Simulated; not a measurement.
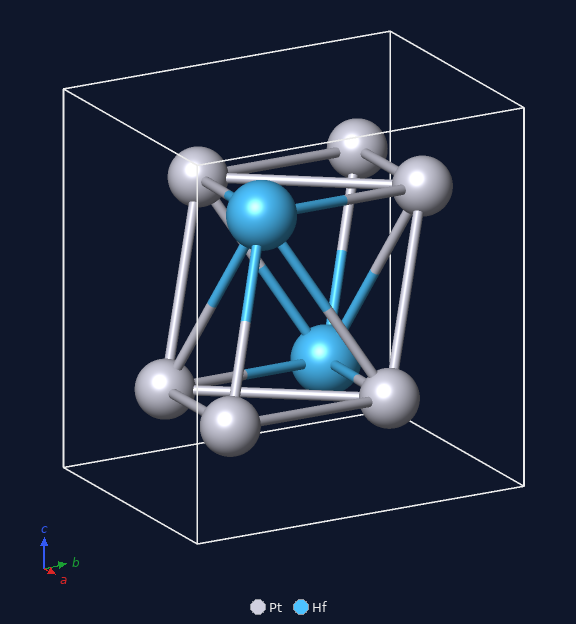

A ball-and-stick picture of a crystal structure, seen slightly off an axis. One simulation cell is framed, with atoms on its boundary repeated.

```
CELL_PARAMETERS angstrom
5.86160 0.00000 0.00000
-2.93080 5.07629 0.00000
0.00000 0.00000 4.75133
ATOMIC_POSITIONS crystal
Pt 0.82900 0.65800 0.25000
Pt 0.17100 0.82900 0.75000
Pt 0.34200 0.17100 0.25000
Pt 0.17100 0.34200 0.75000
Pt 0.82900 0.17100 0.25000
Pt 0.65800 0.82900 0.75000
Hf 0.33330 0.66670 0.25000
Hf 0.66660 0.33330 0.75000
```

Computational set-up: DFT, PAW plane waves, PBE, cutoff 420 eV, a 7×7×7 grid in reciprocal space, Fermi-Dirac smearing of 0.1 eV, no spin polarisation. The pressure of the cell is -12 GPa.

List the Bader charges.

Hf +1.92 e; Pt -0.64 e.

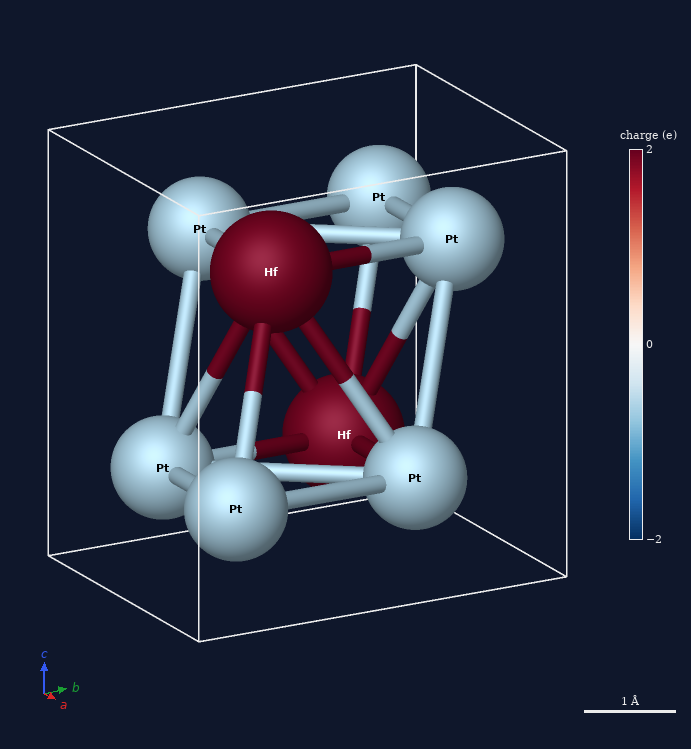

The atoms coloured by those charges.

The structure is a generated cell, made by putting these elements into a known structure type (the compound may or may not exist in this form); no relaxation was done. It was run through an electronic-structure code as a DFT input.

At this level of theory the cell isn't at rest (stretched, at -12 GPa and force components up to 0.9 eV/Å), so its distances can differ from those at equilibrium, the more so the softer the solid.

Cost: the run behind this (8 atoms in its input) took 2.1 min (wall time) on one thread (processor not recorded). The program was a development build.
